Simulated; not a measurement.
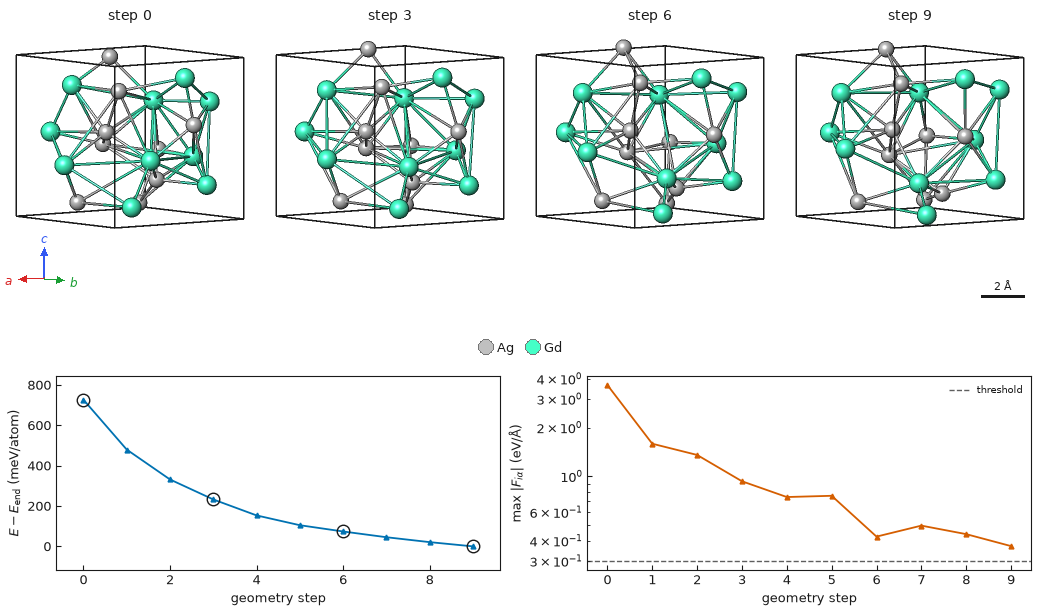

Frames of a relaxation of an amorphous cell of composition GdAg (coarse preliminary run), marked on the history of the run. The picture is a ball-and-stick view of the cell of the calculation, seen from a free direction.

Level of theory: DFT PBEsol, scalar-relativistic, plane waves, PAW.

Input
```yaml
crystal:
  lattice:
    - [7.7012141071, 0.0, 0.0]
    - [0.0, 7.7012141071, 0.0]
    - [0.0, 0.0, 7.7012141071]
  atoms:
    - { symbol: Ag, position: [0.4858316874, 0.2061717687, 0.4347976366] }
    - { symbol: Ag, position: [0.0242401738, 0.1629037994, 0.3740837703] }
    - { symbol: Ag, position: [0.6826857792, 0.4970106358, 0.5394131634] }
    - { symbol: Ag, position: [0.1561886987, 0.1413474373, 0.0470891254] }
    - { symbol: Ag, position: [0.8206974127, 0.3873788651, 0.1039130703] }
    - { symbol: Ag, position: [0.3067092033, 0.5168187351, 0.2259742513] }
    - { symbol: Ag, position: [0.4872509857, 0.278326273, 0.9803108708] }
    - { symbol: Ag, position: [0.3211877313, 0.9156633942, 0.5937089678] }
    - { symbol: Ag, position: [0.744227586, 0.7067331751, 0.8119674963] }
    - { symbol: Gd, position: [0.2822100392, 0.4544614656, 0.7110355125], spin: 7.71 }
    - { symbol: Gd, position: [0.4311761199, 0.9681879105, 0.8953428552], spin: 7.71 }
    - { symbol: Gd, position: [0.7571615574, 0.2458959804, 0.8172084652], spin: 7.71 }
    - { symbol: Gd, position: [0.553534154, 0.7794595511, 0.3752832717], spin: 7.71 }
    - { symbol: Gd, position: [0.1467422479, 0.8181414895, 0.2058720174], spin: 7.71 }
    - { symbol: Gd, position: [0.0461369535, 0.7156547756, 0.7093950118], spin: 7.71 }
    - { symbol: Gd, position: [0.7612432555, 0.0337496699, 0.5136072123], spin: 7.71 }
    - { symbol: Gd, position: [0.7952148083, 0.9048900337, 0.1082648955], spin: 7.71 }
    - { symbol: Gd, position: [0.0027749632, 0.4916947145, 0.3520044956], spin: 7.71 }
basis:
  ecutwfc: 420
kpoints:
  mp_grid: { grid: [1, 1, 1] }
hamiltonian:
  xc: pbesol
scf:
  occupations: { method: gaussian, width: 0.1 }
  lower_state_search: "off"
  convergence: { dr2_threshold: 0.0001 }
output:
  forces: true
  stress: false
  eigenvalues: true
  populations: true
magnetization:
  spin_polarized: true
relax:
  adjacent_minimum: "off"
  f_tol: 0.3
  max_steps: 10
```

Command:
```bash
dft run input.yaml --threads 8 --pin off --max-ram 14336MiB --backend cpu --events-out ev --progress --plain --runs-dir out
```

**What happens along the run?**

The relaxation stopped without meeting its thresholds, so the last structure isn't shown to be converged. It used up its limit of 10 steps. The energy falls by 727 meV per atom in 9 geometry steps. Largest force component: 3.7 eV/Å at the start, 0.37 eV/Å at the end. The atom that moves furthest is Gd13 (1.40 Å along [0 −2 −3]). Largest moves by element: Gd 1.40 Å, Ag 0.92 Å. The cell stays as it was. Near-neighbour distances that change, for instance: Ag7–Gd13 4.940 → 3.057 Å, Ag9–Gd13 4.614 → 3.071 Å, Ag6–Gd12 5.672 → 4.189 Å, Gd10–Gd15 2.711 → 4.103 Å. New near contacts form, among them: Ag1–Ag2 (3.60 → 2.73 Å), Ag1–Ag7 (3.54 → 2.83 Å), Ag5–Ag6 (3.99 → 2.80 Å), Ag7–Gd13 (4.94 → 3.06 Å). Near contacts open, among them: Gd10–Gd15 (2.71 → 4.10 Å). Bond angles that change, for instance: Gd10–Ag1–Gd16 123.0° → 94.0°, Ag6–Ag1–Gd10 71.4° → 98.3°, Gd10–Ag1–Gd17 173.8° → 151.0°. Cost: 62 s on 8 threads of Arm Neoverse V1, with other jobs on the host, peak memory 0.98 GiB. From step 0 to 3: Gd atoms move most (0.49 Å), energy −494 meV per atom. From step 3 to 6: Gd13 moves most (0.57 Å), energy −159 meV per atom. From step 6 to 9: Ag8 moves most (0.57 Å), energy −73.8 meV per atom.

```tsv
step	E − E(0), meV/atom	largest force component, eV/Å
0	0.00	3.6556
1	-247.00	1.5885
2	-395.20	1.3543
3	-494.28	0.9318
4	-573.35	0.7448
5	-621.93	0.7580
6	-653.05	0.4244
7	-681.48	0.4962
8	-705.81	0.4396
9	-726.81	0.3709
```

Limits of the set-up: the k-point mesh may be coarse for a cell with partly filled bands; the periodic images lie only 7.7 Å apart, so the values are limited by the cell's size.
